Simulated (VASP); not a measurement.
## MoS$_{2}$: single-point calculation (part 2 of 2)

The same run, continued: MoS$_{2}$ (P1, 3 atoms in the cell); DFT, PBE, plane waves, PAW (VASP 6.6.1); cutoff 520 eV, 8×8×8 k-mesh, Fermi–Dirac smearing of 0.02 eV. The structure was built on a prototype by a generator. It belongs to a series of runs on one base structure; here: strained and displaced.

Geometry of the input (Å; fractional positions):
```
1.6858  0.8279  6.0513
-1.5501  0.8284  6.0156
0.0683  -1.9439  6.0771
Mo 0.9582  0.0264  0.0054
S  0.2379  0.2500  0.2566
S  0.7704  0.7520  0.7422
```

**Parts of OUTCAR, continued**
```
   0.50000000  0.12500000  0.37500000       0.004
  -0.37500000  0.12500000  0.37500000       0.004
  -0.25000000  0.12500000  0.37500000       0.004
  -0.12500000  0.12500000  0.37500000       0.004
   0.00000000  0.25000000  0.37500000       0.004
   0.12500000  0.25000000  0.37500000       0.004
   0.25000000  0.25000000  0.37500000       0.004
   0.37500000  0.25000000  0.37500000       0.004
   0.50000000  0.25000000  0.37500000       0.004
  -0.37500000  0.25000000  0.37500000       0.004
  -0.25000000  0.25000000  0.37500000       0.004
  -0.12500000  0.25000000  0.37500000       0.004
   0.00000000  0.37500000  0.37500000       0.004
   0.12500000  0.37500000  0.37500000       0.004
   0.25000000  0.37500000  0.37500000       0.004
   0.37500000  0.37500000  0.37500000       0.004
   0.50000000  0.37500000  0.37500000       0.004
  -0.37500000  0.37500000  0.37500000       0.004
  -0.25000000  0.37500000  0.37500000       0.004
  -0.12500000  0.37500000  0.37500000       0.004
  -0.00000000  0.50000000  0.37500000       0.004
   0.12500000  0.50000000  0.37500000       0.004
   0.25000000  0.50000000  0.37500000       0.004
   0.37500000  0.50000000  0.37500000       0.004
   0.50000000  0.50000000  0.37500000       0.004
  -0.37500000  0.50000000  0.37500000       0.004
  -0.25000000  0.50000000  0.37500000       0.004
  -0.12500000  0.50000000  0.37500000       0.004
  -0.00000000 -0.37500000  0.37500000       0.004
   0.12500000 -0.37500000  0.37500000       0.004
   0.25000000 -0.37500000  0.37500000       0.004
   0.37500000 -0.37500000  0.37500000       0.004
   0.50000000 -0.37500000  0.37500000       0.004
  -0.37500000 -0.37500000  0.37500000       0.004
  -0.25000000 -0.37500000  0.37500000       0.004
  -0.12500000 -0.37500000  0.37500000       0.004
  -0.00000000 -0.25000000  0.37500000       0.004
   0.12500000 -0.25000000  0.37500000       0.004
   0.25000000 -0.25000000  0.37500000       0.004
   0.37500000 -0.25000000  0.37500000       0.004
   0.50000000 -0.25000000  0.37500000       0.004
  -0.37500000 -0.25000000  0.37500000       0.004
  -0.25000000 -0.25000000  0.37500000       0.004
  -0.12500000 -0.25000000  0.37500000       0.004
   0.00000000 -0.12500000  0.37500000       0.004
   0.12500000 -0.12500000  0.37500000       0.004
   0.25000000 -0.12500000  0.37500000       0.004
   0.37500000 -0.12500000  0.37500000       0.004
   0.50000000 -0.12500000  0.37500000       0.004
  -0.37500000 -0.12500000  0.37500000       0.004
  -0.25000000 -0.12500000  0.37500000       0.004
  -0.12500000 -0.12500000  0.37500000       0.004
   0.00000000  0.00000000  0.50000000       0.002
   0.12500000  0.00000000  0.50000000       0.004
   0.25000000  0.00000000  0.50000000       0.004
   0.37500000  0.00000000  0.50000000       0.004
   0.50000000  0.00000000  0.50000000       0.002
   0.00000000  0.12500000  0.50000000       0.004
   0.12500000  0.12500000  0.50000000       0.004
   0.25000000  0.12500000  0.50000000       0.004
   0.37500000  0.12500000  0.50000000       0.004
   0.50000000  0.12500000  0.50000000       0.004
  -0.37500000  0.12500000  0.50000000       0.004
  -0.25000000  0.12500000  0.50000000       0.004
  -0.12500000  0.12500000  0.50000000       0.004
  -0.00000000  0.25000000  0.50000000       0.004
   0.12500000  0.25000000  0.50000000       0.004
   0.25000000  0.25000000  0.50000000       0.004
   0.37500000  0.25000000  0.50000000       0.004
   0.50000000  0.25000000  0.50000000       0.004
  -0.37500000  0.25000000  0.50000000       0.004
  -0.25000000  0.25000000  0.50000000       0.004
  -0.12500000  0.25000000  0.50000000       0.004
   0.00000000  0.37500000  0.50000000       0.004
   0.12500000  0.37500000  0.50000000       0.004
   0.25000000  0.37500000  0.50000000       0.004
   0.37500000  0.37500000  0.50000000       0.004
   0.50000000  0.37500000  0.50000000       0.004
  -0.37500000  0.37500000  0.50000000       0.004
  -0.25000000  0.37500000  0.50000000       0.004
  -0.12500000  0.37500000  0.50000000       0.004
   0.00000000  0.50000000  0.50000000       0.002
   0.12500000  0.50000000  0.50000000       0.004
   0.25000000  0.50000000  0.50000000       0.004
   0.37500000  0.50000000  0.50000000       0.004
   0.50000000  0.50000000  0.50000000       0.002

 E-fermi :   7.5363

 k-point     1 :       0.0000    0.0000    0.0000
  band No.  band energies     occupation
      1     -54.2153      2.00000
      2     -28.2813      2.00000
      3     -28.2341      2.00000
      4     -28.1681      2.00000
      5      -7.3828      2.00000
      6      -5.7940      2.00000
      7       0.6588      2.00000
      8       3.5222      2.00000
      9       3.6854      2.00000
     10       5.7550      2.00000
     11       6.2665      2.00000
     12       6.4445      2.00000
     13       6.6583      2.00000
     14       7.6044      0.06415
     15       7.6488      0.00716
     16      10.4764      0.00000
     17      10.6777      0.00000
     18      13.6463      0.00000
     19      14.0101      0.00000
     20      17.0339      0.00000

 k-point     2 :       0.1250    0.0000   -0.0000
  band No.  band energies     occupation
      1     -54.2106      2.00000
      2     -28.2799      2.00000
      3     -28.2628      2.00000
      4     -28.1912      2.00000
      5      -7.1562      2.00000
      6      -5.7398      2.00000
      7       0.9579      2.00000
      8       3.1309      2.00000
      9       3.7219      2.00000
     10       5.3267      2.00000
     11       5.8345      2.00000
     12       5.9872      2.00000
     13       6.6150      2.00000
     14       7.6853      0.00116
     15       8.0292      0.00000
     16      10.1476      0.00000
     17      10.5787      0.00000
     18      14.5514      0.00000
     19      14.7695      0.00000
     20      16.5102      0.00000

 k-point     3 :       0.2500    0.0000   -0.0000
  band No.  band energies     occupation
      1     -54.1994      2.00000
      2     -28.3771      2.00000
      3     -28.2576      2.00000
      4     -28.2193      2.00000
      5      -6.5733      2.00000
      6      -5.5679      2.00000
      7       1.5573      2.00000
      8       2.6967      2.00000
      9       3.4466      2.00000
     10       3.7530      2.00000
     11       5.4919      2.00000
     12       5.6393      2.00000
     13       6.1352      2.00000
     14       8.0740      0.00000
     15       8.3442      0.00000
     16      10.4213      0.00000
     17      10.5858      0.00000
     18      14.6882      0.00000
     19      15.1244      0.00000
     20      17.0493      0.00000

 k-point     4 :       0.3750    0.0000    0.0000
  band No.  band energies     occupation
      1     -54.1882      2.00000
      2     -28.4877      2.00000
      3     -28.2697      2.00000
      4     -28.2143      2.00000
      5      -6.0103      2.00000
      6      -5.2048      2.00000
      7       1.4889      2.00000
      8       1.9868      2.00000
      9       2.9777      2.00000
     10       3.5317      2.00000
     11       4.6710      2.00000
     12       5.7327      2.00000
     13       6.0427      2.00000
     14       8.4526      0.00000
     15       8.8716      0.00000
     16      10.6050      0.00000
     17      10.9989      0.00000
     18      13.7394      0.00000
     19      14.6627      0.00000
     20      15.5237      0.00000

 k-point     5 :       0.5000    0.0000   -0.0000
  band No.  band energies     occupation
      1     -54.1835      2.00000
      2     -28.5335      2.00000
      3     -28.2792      2.00000
      4     -28.2069      2.00000
      5      -5.8395      2.00000
      6      -4.9017      2.00000
      7       0.8890      2.00000
      8       2.2334      2.00000
      9       2.4341      2.00000
     10       3.4131      2.00000
     11       4.8545      2.00000
     12       5.7018      2.00000
     13       6.1450      2.00000
     14       8.5347      0.00000
     15       9.3674      0.00000
     16      10.6213      0.00000
     17      11.0072      0.00000
     18      13.2899      0.00000
     19      14.3589      0.00000
     20      14.8651      0.00000

 [... the levels of 254 k-points are left out ...]

 k-point   260 :       0.5000    0.5000    0.5000
  band No.  band energies     occupation
      1     -54.2153      2.00000
      2     -28.2814      2.00000
      3     -28.2341      2.00000
      4     -28.1681      2.00000
      5      -7.0342      2.00000
      6      -6.3267      2.00000
      7       1.8320      2.00000
      8       3.3025      2.00000
      9       3.6928      2.00000
     10       3.9356      2.00000
     11       6.2882      2.00000
     12       6.4062      2.00000
     13       7.3014      1.99998
     14       7.4636      1.94853
     15       7.7654      0.00002
     16      10.5854      0.00000
     17      10.8196      0.00000
     18      13.8771      0.00000
     19      15.2432      0.00000
     20      17.2609      0.00000

  Total        0.2175560     -0.1186731      0.7270922      0.0241453      0.7209488     -0.7024928
  in kB        6.4274111     -3.5060424     21.4809964      0.7133412     21.2994983    -20.7542379
  external PRESSURE =       8.1341217 kB  Pullay stress =       0.0000000 kB

 POSITION                                       TOTAL-FORCE (eV/Angst)
 -----------------------------------------------------------------------------------
      1.57478      0.80467      5.98998         0.561288      0.210274      1.555586
      0.03105     -0.09475      4.50289        -0.089107     -0.296688     -0.789478
      0.18376     -0.18199     13.69608        -0.472181      0.086414     -0.766108
 -----------------------------------------------------------------------------------
    total drift:                                0.000020      0.000004      0.000028

  FREE ENERGIE OF THE ION-ELECTRON SYSTEM (eV)
  ---------------------------------------------------
  free  energy   TOTEN  =       -20.8460413010 eV

  energy  without entropy=      -20.8446222747  energy(sigma->0) =      -20.84533179
```

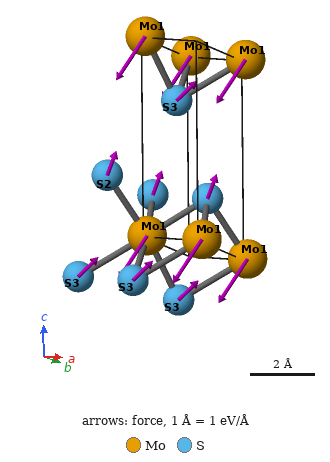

Forces on the atoms as pink arrows (ball-and-stick view of the cell of the calculation, set on other vectors, seen at an oblique angle; bonded neighbours outside the cell are drawn too; atoms are numbered from 1 in the order of the input). The largest act on Mo1 (1.67 eV/Å); S3 (0.90 eV/Å); S2 (0.85 eV/Å). The geometry is not a stationary point of this energy.

Timing: the PBE single point behind this (3 atoms in its input) needed 11 min of wall time on one MPI rank of Intel Xeon Platinum 8488C. Launch command: `mpirun -np 1 vasp_std`. The host was shared with other jobs, which can slow a run.
